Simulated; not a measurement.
**MgO: a changed input and its effect**

System: MgO (8 atoms in the cell).
Method of the first run: DFT PBE, scalar-relativistic, plane waves, PAW, spin-polarised.

Text and figures count atoms from 1; the logs count them from 0 in places.

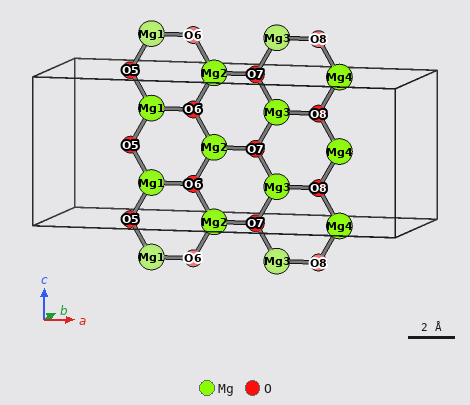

**Figure 1.** The structure as given in the input (ball-and-stick view of the 2 repeat of the cell, with the vacuum cut short, seen slightly off an axis; neighbours outside the cell are drawn fainter; atoms are numbered from 1 in the order of the input).

### The input, the first run
```yaml
crystal:
  lattice:
    - [18.5, 0.0, 0.0]
    - [0.0, 9.3, 0.0]
    - [0.0, 0.0, 3.3016082089]
  atoms:
    - { symbol: Mg, position: [0.2939260121, 0.5, 0.5], spin: 1.0 }
    - { symbol: Mg, position: [0.448481503, 0.5, 1.0] }
    - { symbol: Mg, position: [0.603036994, 0.5, 0.5] }
    - { symbol: Mg, position: [0.7575924849, 0.5, 0.0], spin: 1.0 }
    - { symbol: O, position: [0.2424075151, 0.5, 1.0], spin: 1.0 }
    - { symbol: O, position: [0.396963006, 0.5, 0.5] }
    - { symbol: O, position: [0.551518497, 0.5, 0.0] }
    - { symbol: O, position: [0.7060739879, 0.5, 0.5], spin: 1.0 }
basis:
  ecutwfc: 420
kpoints:
  mp_grid: { grid: [1, 1, 16] }
hamiltonian:
  xc: pbe
scf:
  occupations: { method: gaussian, width: 0.05 }
output:
  forces: true
  stress: true
  eigenvalues: true
  populations: true
  write_density: true
  write_potential: true
  elf: true
  volumetric_format: npy
magnetization:
  spin_polarized: true
relax:
  adjacent_minimum: "off"
  f_tol: 0.02
  max_steps: 45
  cell: { fix: [a, b, alpha, beta, gamma], stress_tol: 0.03 }
```

Launched with:
```bash
dft run input.yaml --threads 4 --pin off --max-ram 11264MiB --backend cpu --events-out ev --progress --plain --runs-dir out
```

Hardware: 4 threads of Arm Neoverse V1, 24 GiB of memory available, shared host.

### Output, shortened to warnings, some set-up lines, iterations and results (the first run)
```
WARN: The output density's exchange-correlation potential varies sharply where the density is thin. Do not read a vacuum level from v_tot or v_xc, or from such a field of the output density. On a cell that repeats whose density bears no net charge and no dipole along the vacuum's axis use v_es (v_loc + v_h of the components); under efield.dipole_correction with no amplitude use v_es + v_field, …
Basis set: ecut = 420 eV, 11145 PW (Γ), exchange–correlation on 250×128×48 points (8 copies of the dense FFT grid, shifted against one another)
Symmetry: 4 space group operations
k-points: 9 of 16
Initial density: superposition of atomic densities (neutral atoms: chi_scale 0, normalization atom)
[...]
SCF iter   1: F=—  HF=-9983.556089 eV  |F-HF|=—  |Δ(HF+E_count)|=         —  Δρ=5.95e-2 (↑4.26e-2 ↓5.95e-2)  dr2=5.31e1  dr2_m=5.64e0  M=0.000 μB ∫|m|=0.366 μB  β_m=0.30  …
SCF iter   2: F=—  HF=-9970.550190 eV  |F-HF|=—  |Δ(HF+E_count)|=    1.30e1  Δρ=3.61e-2 (↑2.42e-2 ↓3.61e-2)  dr2=2.42e1  dr2_m=2.88e0  M=1.625 μB ∫|m|=1.760 μB  β_m=0.30  …
SCF iter   3: F=—  HF=-9969.643803 eV  |F-HF|=—  |Δ(HF+E_count)|=   9.06e-1  Δρ=2.37e-2 (↑1.85e-2 ↓2.37e-2)  dr2=7.74e0  dr2_m=1.78e0  M=0.000 μB ∫|m|=0.368 μB  β_m=0.30  …
SCF iter   4: F=—  HF=-9969.273725 eV  |F-HF|=—  |Δ(HF+E_count)|=   3.70e-1  Δρ=1.73e-2 (↑1.33e-2 ↓1.73e-2)  dr2=4.75e0  dr2_m=7.23e-1  M=1.066 μB ∫|m|=1.160 μB  β_m=0.30  …
SCF iter   5: F=—  HF=-9969.512638 eV  |F-HF|=—  |Δ(HF+E_count)|=   2.39e-1  Δρ=1.85e-2 (↑8.98e-3 ↓1.85e-2)  dr2=6.19e0  dr2_m=6.78e-1  M=0.000 μB ∫|m|=0.284 μB  β_m=0.30  …
[... 309 lines ...]
SCF iter   6: F=—  HF=-9971.382318 eV  |F-HF|=—  |Δ(HF+E_count)|=   5.41e-7  Δρ=7.32e-8 (↑7.32e-8 ↓7.32e-8)  dr2=1.67e-10  dr2_m=6.47e-15  M=0.000 μB ∫|m|=0.000 μB  β_m=0.66  …
SCF iter   7: F=—  HF=-9971.382318 eV  |F-HF|=—  |Δ(HF+E_count)|=   1.07e-9  Δρ=4.08e-8 (↑4.08e-8 ↓4.08e-8)  dr2=3.72e-11  dr2_m=2.19e-15  M=0.000 μB ∫|m|=0.000 μB  β_m=0.59  …
SCF iter   8: F=-9971.382318 eV  HF=-9971.382318 eV  |F-HF|=1.35e-10  |Δ(HF+E_count)|=  1.07e-10  Δρ=1.72e-8 (↑1.72e-8 ↓1.72e-8)  dr2=7.50e-12  dr2_m=1.25e-15  M=0.000 μB …
SCF 19 converged in 8 iterations: F = -9971.382318 eV  dr2 = 7.50e-12
relax step  19: F+E_penalty+E_count = -9971.38231810 eV  Δ(F+E_penalty+E_count) = -3.360e-3 eV  max|allowed force component| = 2.653e-3 eV/Å  Δτ_max = 0.0000 Å  P = +0.007 …
basis re-selected at this cell: Δ(F+E_penalty+E_count) = -3.360e-3 eV, ΔP = +0.009 GPa vs the last step (what re-selecting the basis moved, of the pressure what is left beyond the Pulay correction that the steps carried, after the strain that the cell walked since its last selection, with what the …
[...]
```

The input of the second run differs as follows (lines with − go, lines with + come):
```diff
-    - { symbol: Mg, position: [0.2939260121, 0.5, 0.5], spin: 1.0 }
+    - { symbol: Mg, position: [0.2939260121, 0.5, 0.5] }
-    - { symbol: Mg, position: [0.7575924849, 0.5, 0.0], spin: 1.0 }
-    - { symbol: O, position: [0.2424075151, 0.5, 1.0], spin: 1.0 }
+    - { symbol: Mg, position: [0.7575924849, 0.5, 0.0] }
+    - { symbol: O, position: [0.2424075151, 0.5, 1.0] }
-    - { symbol: O, position: [0.7060739879, 0.5, 0.5], spin: 1.0 }
+    - { symbol: O, position: [0.7060739879, 0.5, 0.5] }
-magnetization:
-  spin_polarized: true
```

Predict how the results change.

The energy is the same within 0.01 meV per atom. The SCF takes 209 iterations over all geometry steps against 281. On the same kind of shared host the second run took about 0.33 times as long.

### Output, shortened to warnings, some set-up lines, iterations and results (the second run)
```
WARN: The output density's exchange-correlation potential varies sharply where the density is thin. Do not read a vacuum level from v_tot or v_xc, or from such a field of the output density. On a cell that repeats whose density bears no net charge and no dipole along the vacuum's axis use v_es (v_loc + v_h of the components); under efield.dipole_correction with no amplitude use v_es + v_field, …
Basis set: ecut = 420 eV, 11145 PW (Γ), exchange–correlation on 250×128×48 points (8 copies of the dense FFT grid, shifted against one another)
Symmetry: 4 space group operations
k-points: 9 of 16
Initial density: superposition of atomic densities (neutral atoms: chi_scale 0, normalization atom), corrected by the library's trained network
[...]
SCF iter   1: F=—  HF=-9970.015808 eV  |F-HF|=—  |Δ(HF+E_count)|=         —  Δρ=1.53e-2  dr2=6.20e0  ethr=1.77e-3  ⟨swp⟩=7.9  Hψ=1648  notcnv=0  defer=3
SCF iter   2: F=—  HF=-9984.414116 eV  |F-HF|=—  |Δ(HF+E_count)|=    1.44e1  Δρ=1.22e-1  dr2=4.64e2  ethr=1.77e-3  ⟨swp⟩=5.6  Hψ=776  notcnv=0  defer=20  recentre
SCF iter   3: F=—  HF=-9969.663148 eV  |F-HF|=—  |Δ(HF+E_count)|=    1.48e1  Δρ=1.26e-2  dr2=5.36e0  ethr=1.77e-3  ⟨swp⟩=3.6  Hψ=668  notcnv=0  defer=25
SCF iter   4: F=—  HF=-9969.253700 eV  |F-HF|=—  |Δ(HF+E_count)|=   4.09e-1  Δρ=1.25e-2  dr2=4.72e0  ethr=1.77e-3  ⟨swp⟩=2.0  Hψ=462  notcnv=0  defer=33
SCF iter   5: F=—  HF=-9969.475687 eV  |F-HF|=—  |Δ(HF+E_count)|=   2.22e-1  Δρ=2.09e-2  dr2=8.40e0  ethr=1.77e-3  ⟨swp⟩=3.8  Hψ=603  notcnv=0  defer=20
[... 235 lines ...]
SCF iter   6: F=—  HF=-9971.382302 eV  |F-HF|=—  |Δ(HF+E_count)|=   9.52e-8  Δρ=3.14e-7  dr2=4.55e-10  ethr=4.10e-12  ⟨swp⟩=2.0  Hψ=470  notcnv=0
SCF iter   7: F=—  HF=-9971.382303 eV  |F-HF|=—  |Δ(HF+E_count)|=   4.46e-8  Δρ=8.50e-8  dr2=3.62e-11  ethr=1.00e-12  ⟨swp⟩=2.6  Hψ=624  notcnv=0
SCF iter   8: F=-9971.382303 eV  HF=-9971.382303 eV  |F-HF|=1.82e-11  |Δ(HF+E_count)|=   3.57e-9  Δρ=6.31e-8  dr2=2.22e-11  ethr=1.00e-12  ⟨swp⟩=11.2  Hψ=1883  notcnv=0
SCF 18 converged in 8 iterations: F = -9971.382303 eV  dr2 = 2.22e-11
relax step  18: F+E_penalty+E_count = -9971.38230252 eV  Δ(F+E_penalty+E_count) = -3.336e-3 eV  max|allowed force component| = 2.076e-3 eV/Å  Δτ_max = 0.0000 Å  P = +0.008 …
basis re-selected at this cell: Δ(F+E_penalty+E_count) = -3.336e-3 eV, ΔP = +0.009 GPa vs the last step (what re-selecting the basis moved, of the pressure what is left beyond the Pulay correction that the steps carried, after the strain that the cell walked since its last selection, with what the …
[...]
```

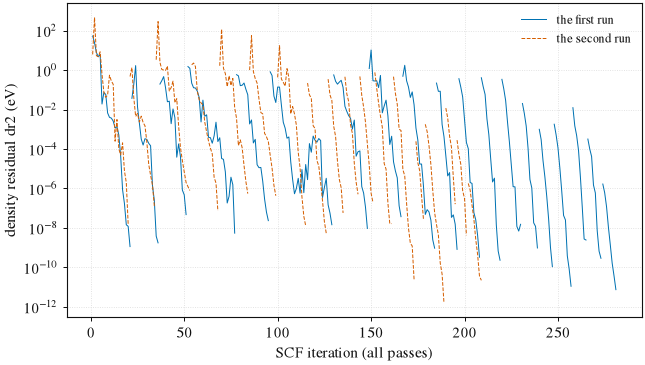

**Figure 2.** Convergence of the two runs: density residual dr2 against the SCF iteration. A break in a curve parts two SCF passes. The first run takes 281 iterations in all, and the second run takes 209.

### The two runs side by side

| quantity | the first run | the second run |
| --- | --- | --- |
| outcome | converged | converged |
| free energy per atom (eV) | −1246.4228 | −1246.4228 |
| gap on the mesh (eV) | 3.03 | 3.03 |
| net moment of the cell (μB) | 0.00 | – |
| absolute moment of the cell (μB) | 0.00 | – |
| largest force (eV/Å) | 0.003 | 0.002 |
| SCF iterations | 281 | 209 |
| irreducible k-points | 9 | 9 |
| wall time (shared host) | 7.9 min | 2.6 min |

For the first run: Warnings: starting moments were lost or changed; the exchange-correlation potential is rough where the density is thin. For the second run: Warnings: the exchange-correlation potential is rough where the density is thin.
